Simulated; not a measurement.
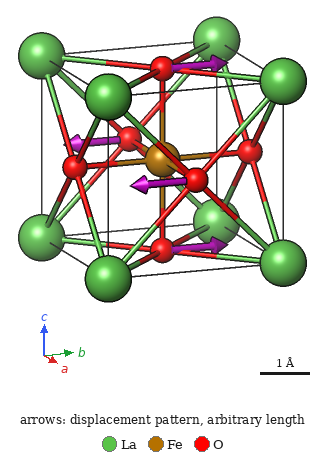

One vibrational mode of solid LaFeO3 (a generated structure) at the zone centre. Displacements are drawn as purple arrows; their common scale and sign are arbitrary. Style: ball-and-stick. Shown: the cell of the calculation, slightly off an axis.

These are results of an electronic-structure code, DFT PBE, scalar-relativistic, plane waves, PAW, not measurements. Set-up: plane-wave cutoff 420 eV; k-point mesh 10 × 10 × 10; occupations gaussian; smearing width 0.2 eV; collinear spin.

The frequencies depend somewhat on the k-mesh and the smearing.

Question: What mode is this, and where does it lie in the spectrum?

Answer: This is the T₂u mode (triply degenerate; one member of the set is drawn) at 6.97 THz, optical level 2 of 4, counted from below, silent by symmetry (neither infrared- nor Raman-active). The La and Fe atoms stay at rest; atoms of one kind move against one another, with no net shift of their sublattice.

Run time: the PBE phonon run behind this took 10 min of wall time on one thread of Arm Neoverse V2, with a peak memory of 1.7 GiB. The host was shared with other jobs. The program was a development build.
